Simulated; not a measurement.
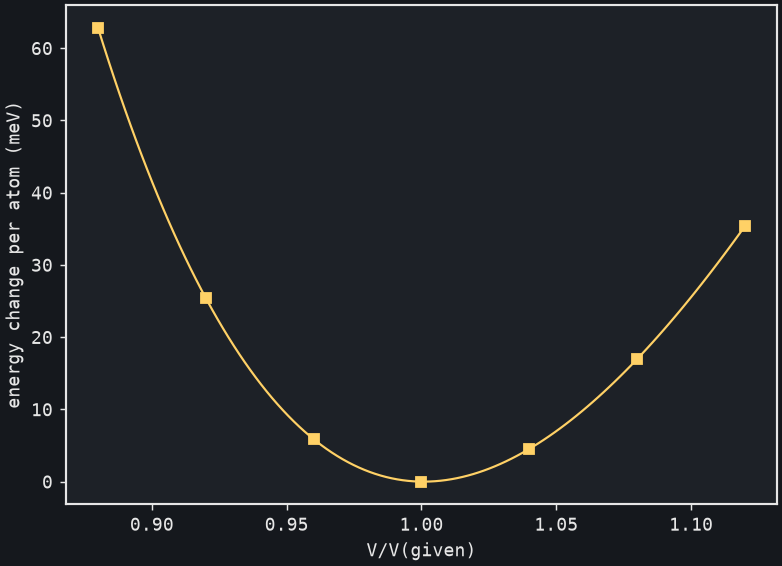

The plot gives the computed energy change per atom against V/V(given).

Computed with an electronic-structure code: plane-wave DFT, scalar-relativistic PAW made under PBE with cores redone for the functional, no dispersion; the given relaxed cell is scaled uniformly, energy at zero smearing counts from the unscaled cell, pressure at the given Fermi-Dirac smearing is positive in compression. Level: PBEsol, no spin polarisation.

### For which of these solids was it computed?
A. Tl, Fd-3m (No. 227), 40.7 Å³/atom
B. Mn, Im-3m (No. 229), 10.4 Å³/atom
C. Cd, Pm-3m (No. 221), 24.5 Å³/atom

C, Cd: energy change per atom from 0.00 meV to 62.83 meV, V0 24.51 Å³/atom, B0 42.1 GPa. The others give: Mn, energy change per atom from 0 meV to 174 meV, V0 10.39 Å³/atom, B0 308 GPa; Tl, energy change per atom from 0.00 meV to 45.47 meV, V0 40.71 Å³/atom, B0 19.3 GPa.

For Mn, limits of the calculation: held non-magnetic: a magnetic state may lie lower.

Timing: 21 timed runs behind this (PBEsol equation of state) needed 0.64 to 3.1 s of wall time each (median 1.3 s), on 2 threads of various Arm Neoverse and Intel Xeon processors. The hosts were shared with other jobs. The program was a development build.
